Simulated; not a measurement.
The coordinates of a crystal:

```
CELL_PARAMETERS angstrom
4.98609 0.00000 0.00000
0.00000 4.98609 0.00000
0.00000 0.00000 4.98609
ATOMIC_POSITIONS crystal
Zr 0.00000 0.00000 0.00000
O 0.25000 0.75000 0.75000
O 0.25000 0.25000 0.75000
Zr 0.00000 0.50000 0.50000
O 0.25000 0.25000 0.25000
O 0.25000 0.75000 0.25000
Zr 0.50000 0.00000 0.50000
O 0.75000 0.75000 0.25000
O 0.75000 0.25000 0.25000
Zr 0.50000 0.50000 0.00000
O 0.75000 0.25000 0.75000
O 0.75000 0.75000 0.75000
```

**Give a crystallographic description of this input.**

The solid is ZrO2. The space group is Fm-3m (No. 225); the lattice is face-centred cubic. It belongs to the family called fluorite (CaF₂ type). With Z = 4, the cell contains 4 Zr, 8 O. Around each Zr lie eight O in a cubic arrangement at 2.16 Å. The neighbours of O are four Zr in a tetrahedral arrangement at 2.16 Å. Some metal-metal contacts may not be counted. The bonds build a three-dimensional framework.

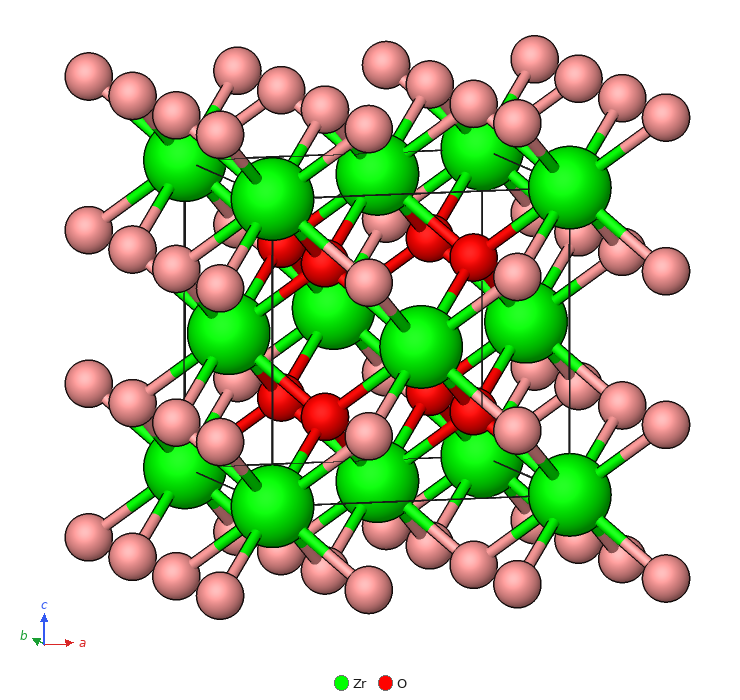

The figure gives a ball-and-stick picture of the atoms, viewed slightly off an axis. Thin lines show the conventional unit cell, with boundary atoms drawn in all their periodic places. Neighbours across the faces are drawn wherever a bond reaches them, in fainter colours.

The structure comes from a structure as deposited in the Crystallography Open Database. The cell was then strained or its atoms displaced on purpose. The atoms were relaxed in a fixed cell with the program, DFT, PBE, plane-wave PAW, scalar-relativistic.

At this level of theory the cell isn't at rest (compressed, at 21 GPa), so its distances can differ from those at equilibrium, the more so the softer the solid.

The run behind this (3 atoms in its input) took 2.6 s of wall time on one thread of Intel Xeon Platinum 8488C (Sapphire Rapids), with a peak memory of 0.44 GiB. Command: `dft run input.yaml --threads 1 --pin off --max-ram 3072MiB --backend cpu --events-out ev --progress --plain --runs-dir out`. The host was shared, so the time is rough. The program was a development build.
